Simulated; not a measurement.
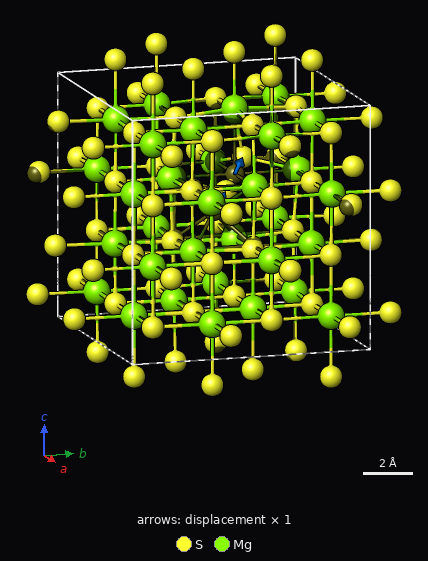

This is a relaxation of a defect cell of composition S33Mg32. The starting structure is drawn faded, the final one solid; blue arrows show the displacements, at their true length.

Style: ball-and-stick. Shown: the cell of the calculation (origin shifted), slightly off an axis.

Method: DFT, PBEsol, PAW, plane waves. Set-up: plane-wave cutoff 420 eV; k-point mesh 1 × 1 × 1; mesh shifted by (0.25, 0.25, 0.25); no spin polarisation; atoms relaxed in a fixed cell; force threshold 0.03 eV/Å; at most 80 steps.

Question: Which element moves most?

Answer: Sulfur: up to 1.19 Å, against 0.24 Å for magnesium.

Question: What did the optimiser do to the structure, and how much energy did it gain?

Answer: An S atom moves most: 1.19 Å along [−1 1 1]. Largest moves by element: S 1.19 Å, Mg 0.24 Å. The cell stays as it was. Near-neighbour distances that change, for instance: Mg–S 2.250 → 3.532 Å, Mg–S 2.598 → 3.493 Å, Mg–S 2.582 → 3.470 Å, Mg–S 2.593 → 3.456 Å. Near contacts open: Mg–S (2.25 → 3.53 Å). Among the angles between lasting bonds that change: S–Mg–S 124.7° → 160.1°, S–S–Mg 71.6° → 106.2°, S–S–Mg 70.6° → 104.8°. Over 10 accepted moves (11 points after the start) the energy falls by 7.264 eV per cell of the calculation. The largest force component goes from 2.7 to 0.029 eV/Å. 1 step only repeated the SCF at the same geometry.

Timing: a run of the PBEsol relaxation behind this (65 atoms in its input) needed 8.2 s (wall time) on one NVIDIA GB200 GPU, with 8 threads of Arm Neoverse V2. Launch command: `dft run in.yaml --threads 8 --pin off --max-ram 118750MiB --runs-dir r --events-out ev --progress --plain --backend cuda --devices 0, --max-vram 170GiB`. The host was shared, and the program was a development build.
